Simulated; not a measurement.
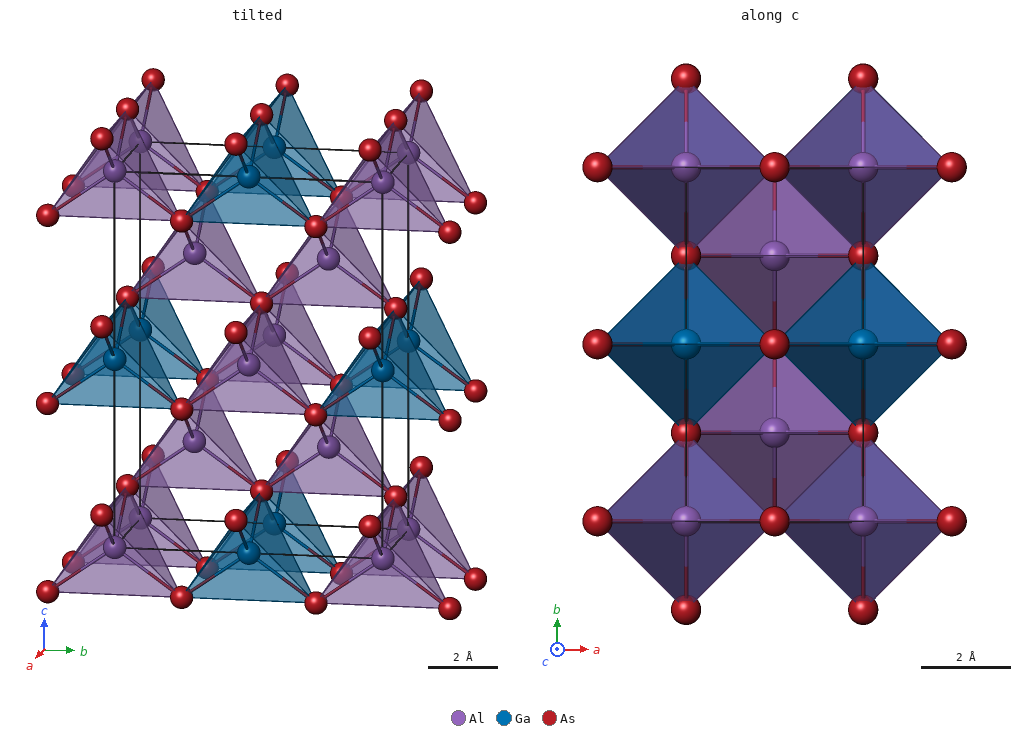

A polyhedral picture of a crystal structure, seen slightly off an axis and along the c axis. The conventional unit cell is outlined; an atom on or near a face, edge or corner is repeated at each equivalent position. Some atoms of the next cells are drawn as well.

Al3GaAs4, space group Amm2 (No. 38), a = 4.016 Å, b = 8.028 Å, c = 11.342 Å, α = 90.00°, β = 90.00°, γ = 90.00°. The structure was taken from a structure type filled with these elements by a generator (whether the compound takes this form wasn't checked). Earlier steps of the study, as a rule a relaxation of our own, may have changed the cell and positions, so they can lie some per cent off the listed ones. It was the input of a calculation with the program.

This one geometry was computed with an electronic-structure code (DFT, plane waves, PAW) at five levels of theory: r2SCAN, PBE with spin-orbit coupling, HSE06, PBE0 and PBE. It was relaxed beforehand with r2SCAN.

Which level gives the highest pressure at this volume, and what does that say about its equilibrium volume?

Highest: PBE with spin-orbit coupling (2.1 GPa) and PBE (2.1 GPa), which points to the largest equilibrium volume. Lowest, with the smallest volume: r2SCAN (0.0 GPa), HSE06 (0.3 GPa) and PBE0 (0.2 GPa). Levels within 0.5 GPa of each other can't be told apart.

How does the band gap change with the level of theory?

PBE with spin-orbit coupling: a gap of 1.05 eV, direct; PBE: a gap of 1.14 eV, direct; r2SCAN: a gap of 1.57 eV, direct; HSE06: a gap of 1.96 eV, direct; PBE0: a gap of 2.62 eV, direct.

Collect the results in a table.

| level | cutoff (eV) | k-mesh of the run's cell | gap (eV) | pressure (GPa) |
| --- | --- | --- | --- | --- |
| r2SCAN | 500 | 6×4×4 | 1.57 | 0.0 |
| PBE with spin-orbit coupling | 420 | 6×4×4 | 1.05 | 2.1 |
| HSE06 | 420 | 4×2×2 | 1.96 | 0.3 |
| PBE0 | 420 | 4×2×2 | 2.62 | 0.2 |
| PBE | 420 | 6×4×4 | 1.14 | 2.1 |

Gaps are taken on the k-mesh, the band path or extra points of each run.

Time and hardware: 5 timed runs behind this (inputs of 8 atoms) needed 13 s to 2.1 min of wall time each (median 63 s), on 4 threads of Intel Xeon Platinum 8488C (Sapphire Rapids). For example: PBE band structure, 13 s; r2SCAN single point, 17 s; HSE06 single point, 2 min; PBE0 single point, 2.1 min. Launch command: `dft run input.yaml --threads 4 --pin off --max-ram 6451MiB --backend cpu --events-out ev --progress --plain --runs-dir out`. Each time covers all that its run computed. The hosts were shared with other jobs. The program was a development build.
